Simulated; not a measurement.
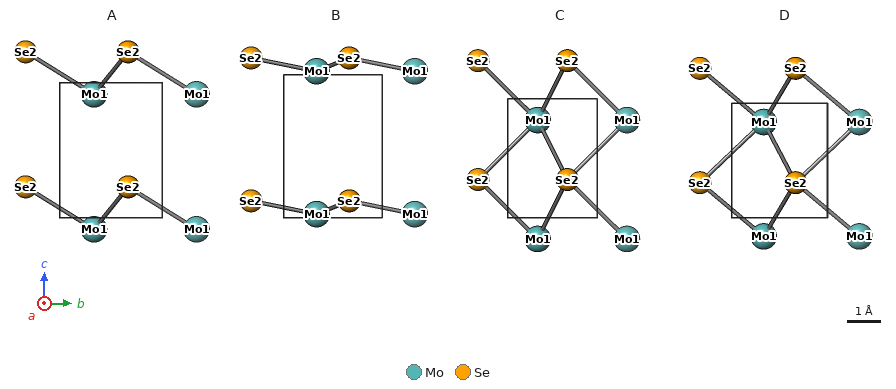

4 geometries from one relaxation of solid MoSe (a generated structure, set up in P3m1), in shuffled order. Style: ball-and-stick. Shown: the cell of the calculation, repeated 1 × 1 × 2 with one cell outlined, along the a axis.

The run lets cell and atoms move.

These are results of an electronic-structure code, Kohn-Sham DFT of a periodic cell, PBEsol with D4, built-in PAW, not measurements. Set-up: plane-wave cutoff 420 eV; k-point mesh 9 × 9 × 6; occupations fermi-dirac; smearing width 0.05 eV; no spin polarisation; cell and atoms relaxed; force threshold 0.01 eV/Å; at most 40 steps.

Q: Put them in the order of the run, from the start to the converged end.

A: B, A, D, C. They are steps 0, 3, 6, 19, at +3249 meV per atom, +883 meV per atom, +87.6 meV per atom relative to the last. The largest moves relative to the cell, 0.74 Å, are those of Mo1 and Se2. Mo1 goes along −c. By element the largest moves are Mo 0.74 Å, Se 0.74 Å. Cell: a = b 3.471 → 3.157 Å (−9.0 %), c 4.373 → 3.636 Å (−16.8 %). Volume −31.2 %. Among the contacts that change: Mo1–Se2 4.444 → 2.574 Å, Mo1–Se2 (another image) 2.045 → 2.574 Å, Se2–Se2 3.471 → 3.157 Å. New near contacts form: Mo1–Se2 (4.44 → 2.57 Å). Bond angles that change, for instance: Mo1–Se2–Mo1 116.1° → 75.6°, Se2–Mo1–Se2 116.1° → 75.6°. The space group (tolerance 0.01 Å) goes from P3m1 (No. 156) to P-6m2 (No. 187). Over 16 accepted moves (19 points after the start) the energy falls by 3249 meV per atom. Largest force component: 5.9 eV/Å at the start, under 0.0001 eV/Å at the end. Pressure: 63.40 GPa at the start and 0.00 GPa at the end. The line search rejected the trial step at point 8 of the run, counted from 0. At 2 points the geometry stayed and the basis and grid were re-selected for the new cell (energy shift of 0.7 meV per atom at most each time).

Run time: the PBEsol+D4 cell relaxation behind this (2 atoms in its input) took 1.9 min on 2 threads of Intel Xeon at 2.5 GHz (Skylake/Cascade Lake), with a peak memory of 0.43 GiB. The command was `dft run input.yaml --threads 2 --pin off --max-ram 5632MiB --backend cpu --events-out ev --progress --plain --runs-dir out`. The host was shared, so the time is rough. The program was a development build.
